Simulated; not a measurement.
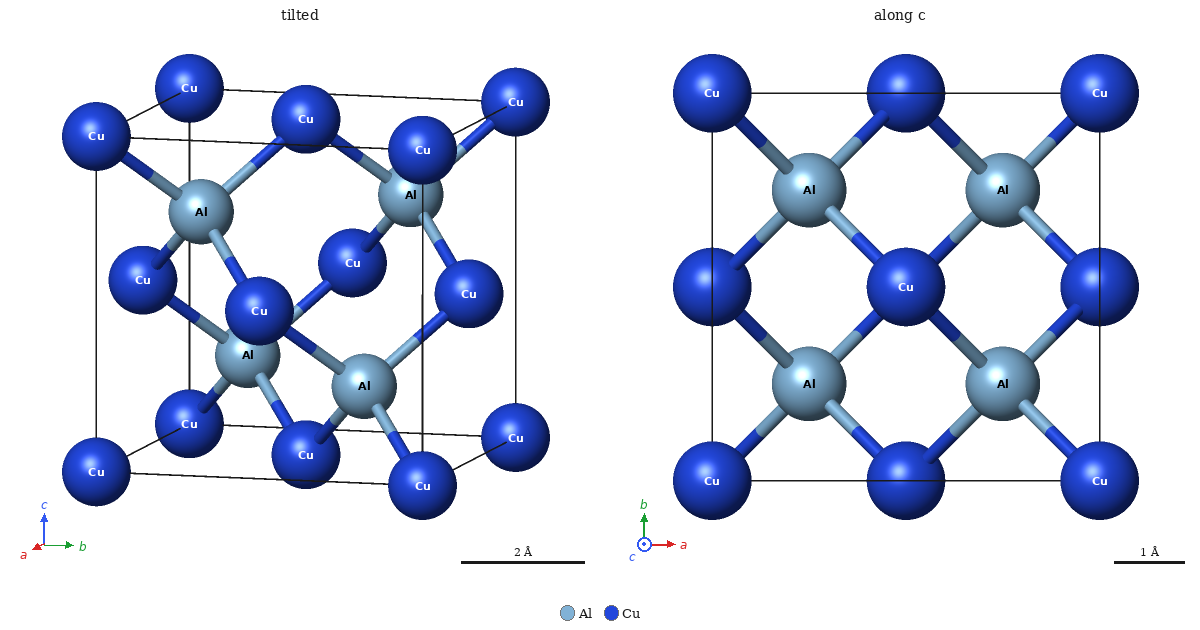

This ball-and-stick model is shown slightly off an axis and along the c axis. The conventional unit cell is outlined; an atom on or near a face, edge or corner is repeated at each equivalent position. Cell: a = 5.55 Å, b = 5.55 Å, c = 5.55 Å, α = 90.00°, β = 90.00°, γ = 90.00°.

The model was built from a structure type filled with these elements by a generator (whether the compound takes this form wasn't checked). Earlier steps of the study may have refined or changed the cell and positions. It went into a calculation with the program.

Q: What is this?

A: The solid is AlCu. Its lattice is face-centred cubic, its space group F-43m (No. 216). In terms of structure types, this is zinc blende (sphalerite type). It has 8 atoms to the cell (4 Al, 4 Cu). Al sits among four Cu in a tetrahedral arrangement at about 2.4 Å. About every Cu there are four Al in a tetrahedral arrangement at about 2.4 Å. The bonds build a three-dimensional framework.

All computed values are from DFT PBE, scalar-relativistic, plane waves, PAW. Settings: an energy cutoff of 420 eV, k-points about 0.11 Å⁻¹ apart, Gaussian smearing of 0.1 eV, no spin polarisation.

Q: What is the band gap, if any?

A: No gap: in this calculation bands cross the Fermi level.

Q: How are the electrons shared out in a Bader analysis?

A: Al +1.25 e; Cu -1.25 e.

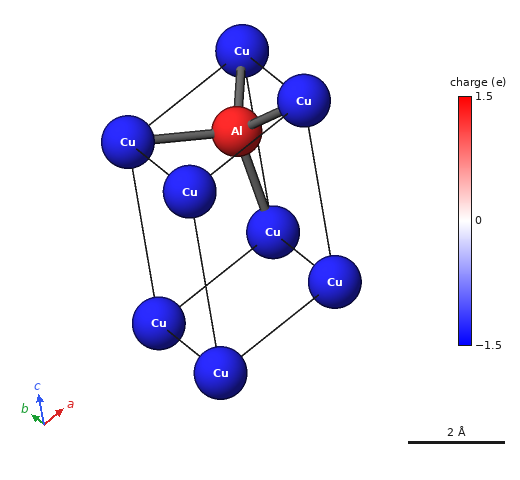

The atoms coloured by those charges. The run's cell of 2 atoms is drawn, so axes and origin can differ from the first picture.

Q: Is this the optimised geometry for these settings?

A: Yes. All forces vanish to within 0.01 eV/Å. The pressure is 0.0 GPa, close to zero.

Run time: the PBE single point behind this (2 atoms in its input) took 26 s (wall time) on one thread of Intel Xeon 6975P-C (Granite Rapids), with a peak memory of 0.47 GiB. Command: `dft run input.yaml --threads 1 --pin off --max-ram 2560MiB --backend cpu --events-out ev --progress --plain --runs-dir out`. The host was shared with other jobs. The program was a development build.
